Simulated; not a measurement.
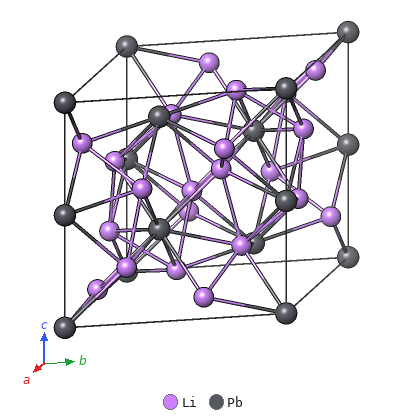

The image is a ball-and-stick drawing of a crystal, viewed slightly off an axis. Thin lines show the conventional unit cell, with boundary atoms drawn in all their periodic places.

Li3Pb, space group R-3c (No. 167), a = 8.029 Å, b = 8.029 Å, c = 8.187 Å, α = 90.00°, β = 90.00°, γ = 120.00°. It goes back to a random cell made by a generator, so it need not be a real form of the compound. Earlier steps of the study may have refined or changed the cell and positions. It was run through an electronic-structure code as a DFT input.

This one geometry was computed with an electronic-structure code (DFT, plane waves, PAW) at three levels of theory: PBE with spin-orbit coupling, r2SCAN and PBE.

Q: How does the band gap change with the level of theory?

A: All levels give a metal.

Q: Collect the results in a table.

A:
| level | cutoff (eV) | k-mesh of the run's cell | gap (eV) | pressure (GPa) |
| --- | --- | --- | --- | --- |
| PBE with spin-orbit coupling | 420 | 6×6×6 | metal | -0.2 |
| r2SCAN | 500 | 6×6×6 | metal | -0.4 |
| PBE | 420 | 6×6×6 | metal | 0.0 |

Gaps are taken on the k-mesh, the band path or extra points of each run.

Wall time of the runs with 8 atoms in the input: PBE single point, 1.8 min; r2SCAN single point, 2.6 min; PBE single point with spin-orbit coupling, 3 min. They ran on one thread of Arm Neoverse V1. The times give a sense of scale, and aren't a controlled comparison. The hosts were shared, so the times are rough. The program was a development build.
